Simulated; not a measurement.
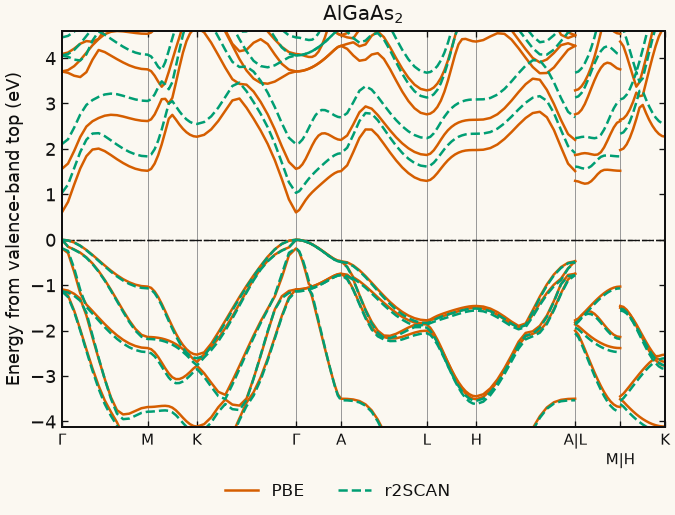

Band structures of AlGaAs2, space group P3m1, 4 atoms in the cell, by two methods on the same cell. Each is counted from its own valence-band top.

What changes from one method to the other?

Answer. PBE gives a gap of 0.60 eV along the path and r2SCAN gives a gap of 1.03 eV along the path. Over the top 3 filled bands the two differ by 0.05 eV on average.

Settings. PBE: DFT PBE, scalar-relativistic, plane waves, PAW, no spin polarisation, 12×12×4 k mesh, 420 eV cutoff. r2SCAN: DFT r2SCAN, scalar-relativistic, plane waves, PAW, no spin polarisation, 12×12×4 k mesh, 500 eV cutoff.

The structure is an invented one, so it need not be a known or stable phase.

Time and hardware: of two timed runs behind this (inputs of 4 atoms), the shorter took 1.9 min of wall time and the longer 2.6 min, on one thread of Intel Xeon Platinum 8488C (Sapphire Rapids). The hosts were shared, and the program was a development build.
